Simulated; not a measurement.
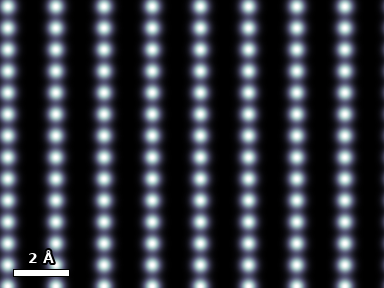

Dark-field STEM-like image of Co (Fm-3m, No. 225) along [210]. Simulated incoherent Z contrast: every atom adds Z^1.8 spread by a probe of 0.50 Å full width; channelling and multiple scattering are left out. Structure used: the geometry relaxed with the program, DFT r2SCAN, scalar-relativistic, plane waves, PAW; the starting structure was generated, so it need not be a known form of this composition.

### Describe what the image shows.

The columns repeat on a rectangular net of 0.79 × 1.76 Å (plane group p2mm). All columns are alike (Co). The shortest distance between visible columns is 0.79 Å in projection. Along the beam the structure repeats every 7.85 Å (by the cell; the image doesn't show it).

Timing: the r2SCAN cell relaxation behind this needed 21 s of wall time on 4 threads (processor not recorded). The program was a development build.
